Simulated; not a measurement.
System: AlGa$_{3}$N$_{4}$ (ordered alloy on wurtzite lattice), space group P3m1, 8 atoms in the cell, relaxed with r2SCAN; a = 3.163 Å, c = 10.278 Å (hexagonal axes). Starting point: PBE, built-in PAW set, no spin polarisation, no spin-orbit coupling, 6×6×2 k mesh, 420 eV cutoff, fixed occupations. Many-body step: G0W0 with empty bands 265, screening cutoff 120 eV and frequency treatment contour deformation.

In PBE the smallest gap over these k points is 2.35 eV, with direct gaps of 2.35 eV at Γ, 3.34 eV at A and 5.39 eV at M.

### What does G0W0 give?

Over the k points that were corrected, the smallest gap goes from 2.35 eV in PBE (direct at Γ) to 3.59 eV in G0W0 (direct at Γ), a change of +1.24 eV (+53 %). Counted from the valence top, the lowest empty level moves by +1.24 eV at Γ, +1.30 eV at A and +1.11 eV at M; over the 9 points that were corrected the shifts run from +0.88 to +1.35 eV: a spread of 0.47 eV on a mean of 1.19 eV, so one scissor shift doesn't describe this level. Only two empty levels a point were corrected, so a higher one could drop under them. The top filled level also moves against the valence top, by −0.13 eV at K. Down to 1.7 eV under the top, the filled levels drop by about 0.11 eV more for each eV of depth, so the valence band is stretched by about 11 %.

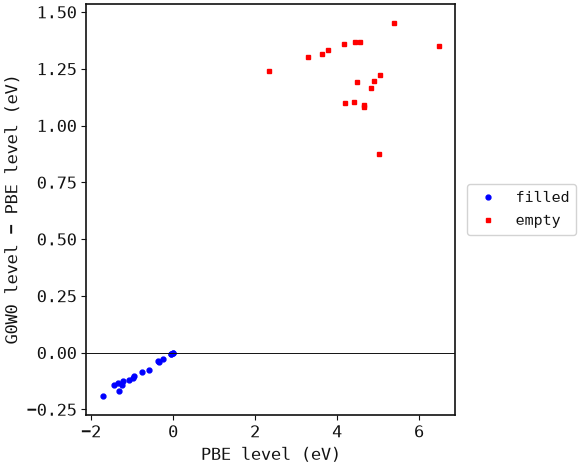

Change of each level from PBE to G0W0 against its PBE energy, both sets counted from their own valence top.

```
k point  PBE direct gap (eV)  G0W0 direct gap (eV)
      Γ                 2.35                  3.59
      A                 3.34                  4.65
      M                 5.39                  6.61
```

The filled d shell of Ga makes such GW gaps lie low. The k mesh is thin for GW. The cell was built by a generator and needn't be a form met in nature. Bands, cutoffs and mesh are finite, so these values aren't at the basis limit.
